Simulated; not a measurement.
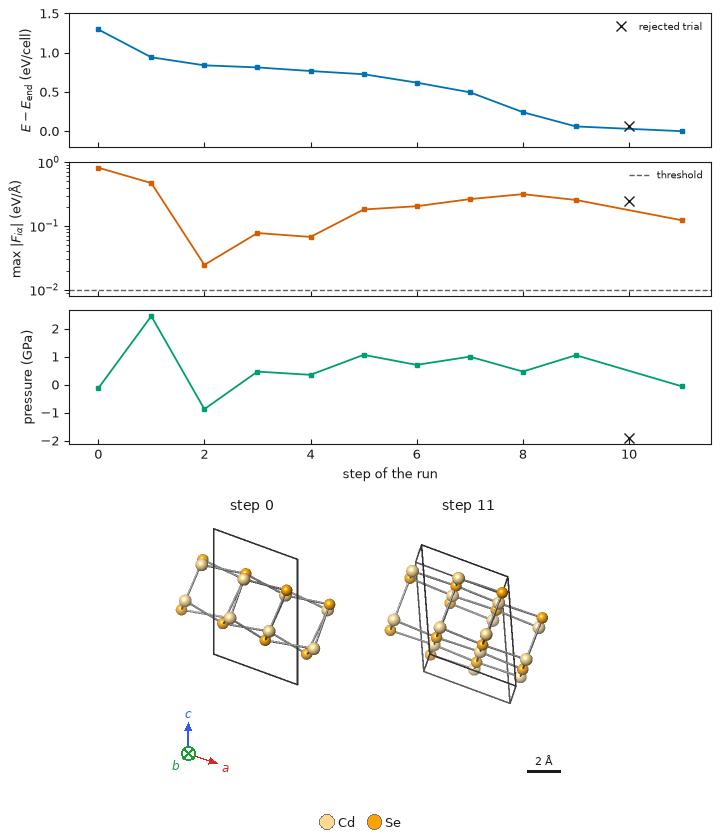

First and last geometry of a relaxation of solid CdSe (built on the HgF-139 type type), with the history of the run. A ball-and-stick model of the cell of the calculation, reduced to other axes, seen along the b axis. Lengths and directions refer to the drawn axes.

Case: shaken.

These are results of DFT, PBEsol, plane waves, PAW, not measurements.

Input file:
```yaml
crystal:
  lattice:
    - [-1.8474786038, 1.9386603109, 7.182191755]
    - [2.0221646148, -1.9005105661, 7.2193108362]
    - [3.7168400302, 3.8229039548, -14.3436405452]
  atoms:
    - { symbol: Cd, position: [0.8155649415, 0.7585243864, -0.0455932222] }
    - { symbol: Cd, position: [0.2115274186, 0.1747928222, 0.0321538771] }
    - { symbol: Se, position: [0.658865215, 0.6253093224, 0.0089110821] }
    - { symbol: Se, position: [0.3615855744, 0.3919190357, 0.0069022118] }
    - { symbol: Cd, position: [0.8024531128, 0.8226151872, 0.4837945383] }
    - { symbol: Cd, position: [0.1589561508, 0.1225495504, 0.4830662821] }
    - { symbol: Se, position: [0.6507379547, 0.630662596, 0.501313171] }
    - { symbol: Se, position: [0.3256101558, 0.3765200374, 0.4867032772] }
kpoints:
  mp_grid: { grid: [6, 6, 6] }
hamiltonian:
  xc: pbesol
scf:
  occupations: { method: fermi_dirac, width: 0.05 }
relax:
  f_tol: 0.01
  cell: {}
  max_steps: 120
```

Run as
```bash
dft run input.yaml --threads 2 --pin off --max-ram 2211MiB --backend cpu --events-out ev --progress --plain --runs-dir out
```

**Did the run converge, and what did it change?**

The run was cut off at its time limit before the relaxation converged, so the last structure is only a point on the way. The atom that moves furthest relative to the cell is Se4 (0.77 Å roughly along −b). By element the largest moves are Se 0.77 Å, Cd 0.68 Å. The drawn cell changes as follows: a 5.451 → 5.624 Å (+3.2 %), b 5.482 → 5.612 Å (+2.4 %), c 7.665 → 6.891 Å (−10.1 %), α 91.0° → 114.1°, β 110.1° → 113.8°, γ 90.5° → 89.9°; the volume changes by −17.2 %. Among the contacts that change: Cd1–Se7 5.024 → 2.827 Å, Se3–Cd5 5.053 → 2.877 Å, Se4–Cd6 4.995 → 2.840 Å, Cd2–Se8 4.905 → 2.854 Å. New near contacts form, among them: Cd1–Se7 (5.02 → 2.83 Å), Cd2–Se8 (4.90 → 2.85 Å), Se3–Cd5 (5.05 → 2.88 Å), Se4–Cd6 (5.00 → 2.84 Å). Bond angles that change, for instance: Cd1–Se4–Cd1 154.4° → 176.4°, Se4–Cd1–Se4 154.4° → 176.4°, Se4–Cd5–Se4 155.5° → 175.3°. The space group stays P1 (No. 1). The energy falls by 1.297 eV per cell of the calculation in 10 accepted moves (11 points after the start). The largest force component goes from 0.82 to 0.12 eV/Å. Pressure: −0.13 GPa at the start and −0.06 GPa at the end. The line search rejected the trial step at point 10 of the run, counted from 0.

Limits of the set-up: without a dispersion correction the spacing of layers or molecules that only dispersion holds together is unreliable.

The PBEsol relaxation behind this (8 atoms in its input) was stopped at its time limit after 25 min of wall time on 2 threads of Arm Neoverse V2, with a peak memory of 1.5 GiB. The host was shared, so the time is rough. The program was a development build.
